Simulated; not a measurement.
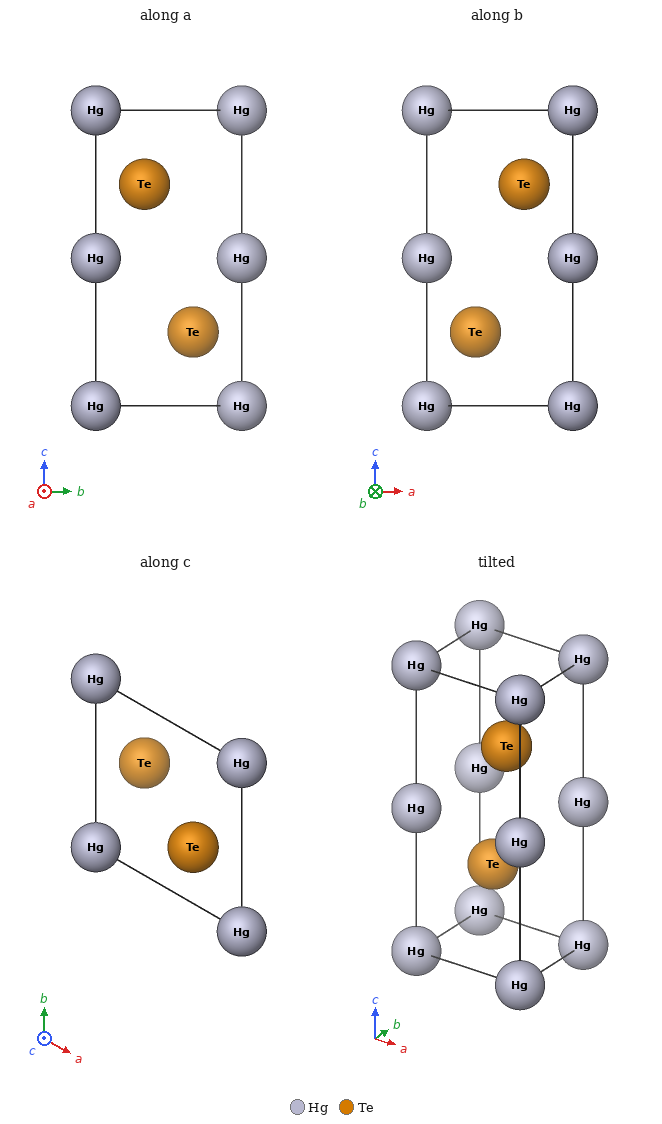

Spheres-only representation of a periodic structure, projected along the a axis, along the b axis, along the c axis and slightly off an axis. The lines enclose the conventional unit cell; boundary atoms appear with their images.

Lattice parameters: a = 4.261 Å, b = 4.261 Å, c = 7.470 Å, α = 90.00°, β = 90.00°, γ = 120.00°.

Question: Convert the drawing into a table of Wyckoff sites.

Answer: Space group P6_3/mmc (No. 194).
| atom | site | x | y | z |
| --- | --- | --- | --- | --- |
| Hg | 2a | 0.0000 | 0.0000 | 0.0000 |
| Te | 2c | 0.3333 | 0.6667 | 0.2500 |

The cell started as a structure type filled with these elements by a generator (whether the compound takes this form wasn't checked). This is the structure after a relaxation with DFT, PBE, plane waves, PAW.

Cost: the PBE relaxation behind this (4 atoms in its input) took 1.9 min (wall time) on 2 threads (processor not recorded). The program was a development build.
